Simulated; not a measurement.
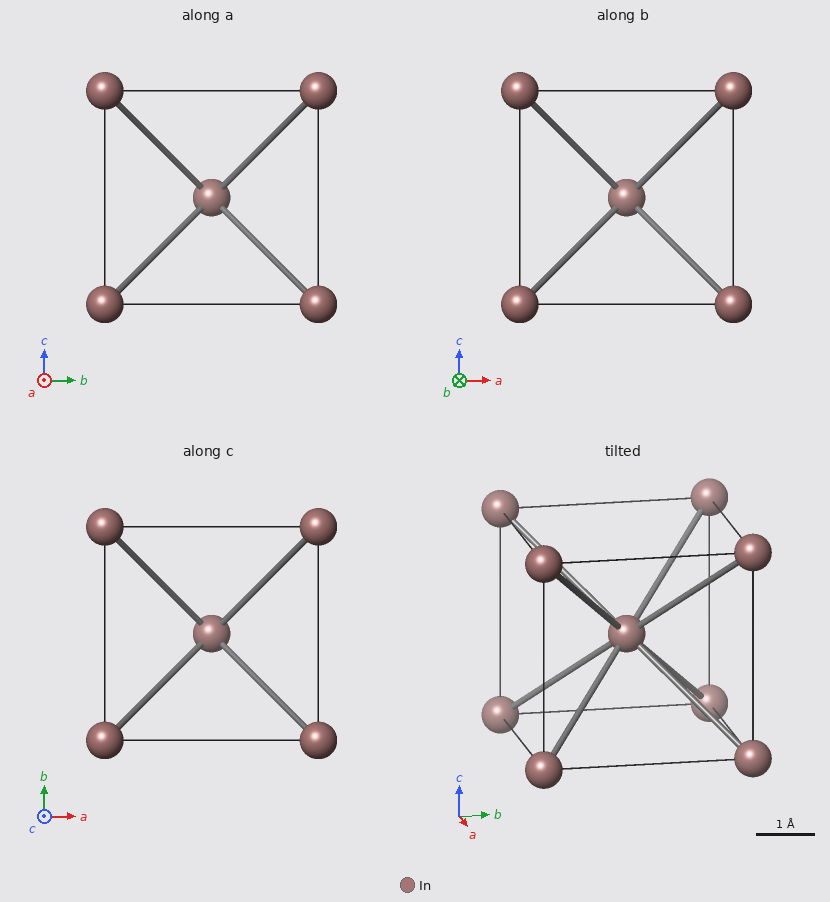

Structure drawing (ball-and-stick), viewed along the a axis, along the b axis, along the c axis and slightly off an axis. One conventional unit cell is framed, with atoms on its boundary repeated.

Lattice parameters: a = 3.740 Å, b = 3.740 Å, c = 3.740 Å, α = 90.00°, β = 90.00°, γ = 90.00°. Put a along x and b in the xy plane.

Question: Record the structure as a POSCAR file.

Answer:
```
In
1.0
     3.740    0.000    0.000
     0.000    3.740    0.000
     0.000    0.000    3.740
In
2
Direct
  0.0000 0.0000 0.0000
  0.5000 0.5000 0.5000
```

The structure comes from a structure type filled with this element by a generator (whether the element takes this form wasn't checked). Earlier steps of the study may have refined or changed the cell and positions. A calculation with the program used it as input.

Timing: the PBE single point behind this took 0.86 s on 4 threads (processor not recorded). The program was a development build.
